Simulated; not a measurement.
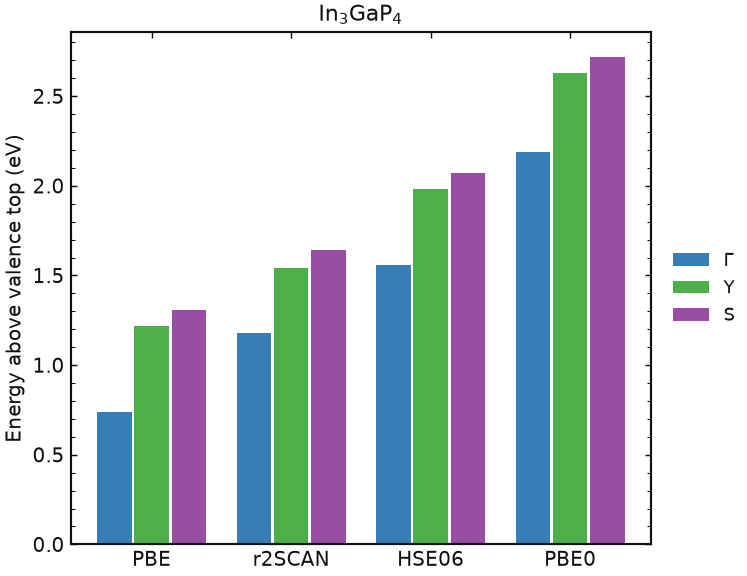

Lowest conduction level at each named k point, counted from the valence-band top at Γ, by several methods on one cell of In₃GaP₄ (ordered alloy on zincblende lattice), space group Pmm2 (No. 25), 8 atoms in the cell, relaxed with r2SCAN; a = 4.09 Å, b = 8.20 Å, c = 5.80 Å, α = 90.00°, β = 90.00°, γ = 90.00°. All runs are without spin-orbit coupling and carry no moments. In reduced coordinates of the cell that was run, Y is (0, 0, −0.5) and S is (−0.5, 0, −0.5).

### Does PBE0 shift these levels rigidly from PBE?

The shifts are +1.45 eV at Γ, +1.41 eV at Y and +1.41 eV at S, and at points that aren't plotted +1.42 eV (Z), +1.46 eV (T), +1.26 eV (X), +1.40 eV (U) and +1.52 eV (R): over the named points that both runs hold, a spread of 0.26 eV on a mean of 1.42 eV, so one shift describes them only roughly.

### How do the methods rank at Γ?

From low to high: PBE 0.74, r2SCAN 1.18, HSE06 1.56, PBE0 2.19 eV.

### Do the methods agree on which of these conduction levels is lowest?

Yes: all put it at Γ.

| method | program | Γ (eV) | Y (eV) | S (eV) |
| --- | --- | --- | --- | --- |
| PBE | unnamed code | 0.74 | 1.22 | 1.31 |
| r2SCAN | unnamed code | 1.18 | 1.54 | 1.64 |
| HSE06 | unnamed code | 1.56 | 1.98 | 2.07 |
| PBE0 | unnamed code | 2.19 | 2.63 | 2.72 |

Settings. PBE: built-in PAW set, 6×4×4 k mesh, 420 eV cutoff, Fermi-Dirac smearing of 0.02 eV. r2SCAN: built-in PAW set, 6×4×4 k mesh, 500 eV cutoff, fixed occupations. HSE06: built-in PAW set, 4×2×4 k mesh, 420 eV cutoff, fixed occupations. PBE0: built-in PAW set, 4×2×4 k mesh, 420 eV cutoff, fixed occupations.

Spin-orbit coupling is left out, which matters for In. The cell was built by a generator and needn't be a form met in nature. r2SCAN, HSE06 and PBE0: the PAW data sets were made with another functional. LDA, GGA and most meta-GGA functionals understate gaps. HSE06 and PBE0: the k mesh is thin for exact exchange. In reduced coordinates of the cell that was run, Z is (0, −0.5, 0), T is (0, −0.5, −0.5), X is (−0.5, 0, 0), U is (−0.5, −0.5, 0) and R is (−0.5, −0.5, −0.5).

Wall-clock times with 8 atoms in the input: r2SCAN single point, 20 s; PBE band structure, 25 s; HSE06 single point, 2.7 min; PBE0 single point, 2.7 min. They ran on 4 threads of Arm Neoverse V1. Launch command: `dft run input.yaml --threads 4 --pin off --max-ram 6451MiB --backend cpu --events-out ev --progress --plain --runs-dir out`. Each time covers all that its run computed. The hosts were shared, so the times are rough. The program was a development build.
